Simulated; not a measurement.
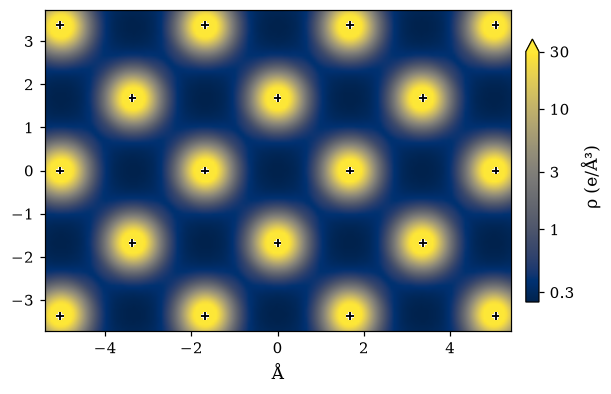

The valence charge density (pseudo) on a plane through atoms (crosses mark nuclei in the plane).

Level of theory: DFT, r2SCAN, plane waves (500 eV) with PAW, scalar-relativistic.

Candidates:
A. Rh, a = 4.18 Å, b = 4.18 Å, c = 2.57 Å, α = 90.00°, β = 90.00°, γ = 120.00°. Space group P6/mmm; set up as Rh, omega (AlB2-type); a generated structure, not necessarily the stable one; changed on purpose from its base cell (volume × 0.92); computed pressure about 27 GPa in this cell; computed without spin polarisation.
B. Co, a = 3.37 Å, b = 3.37 Å, c = 3.37 Å, α = 90.00°, β = 90.00°, γ = 90.00°. Space group Fm-3m; set up as Co, fcc; a generated structure, not necessarily the stable one; changed on purpose from its base cell (volume × 0.88); computed pressure about 35 GPa in this cell; spin-polarised.
C. Ir, a = 2.66 Å, b = 6.56 Å, c = 3.55 Å, α = 90.00°, β = 90.00°, γ = 90.00°. Space group Cmcm; set up as Ir, beta-Sn type; a generated structure, not necessarily the stable one; a base cell at its own volume; computed without spin polarisation.

**Which system is this?**

Candidate B: Co on the (001) plane of the conventional cell, which holds Co. Co–Co (2.38 Å): ρ is about 0.38 e/Å³ halfway.

Run times: 3 timed runs behind this (r2SCAN equation of state) needed 19 to 70 s of wall time each, on one thread of Intel Xeon Platinum 8259CL (Skylake/Cascade Lake). Launch command: `dft run input.yaml --threads 1 --pin off --max-ram 3584MiB --backend cpu --events-out ev --progress --plain --runs-dir out`. The hosts were shared, so the times are rough. The program was a development build.
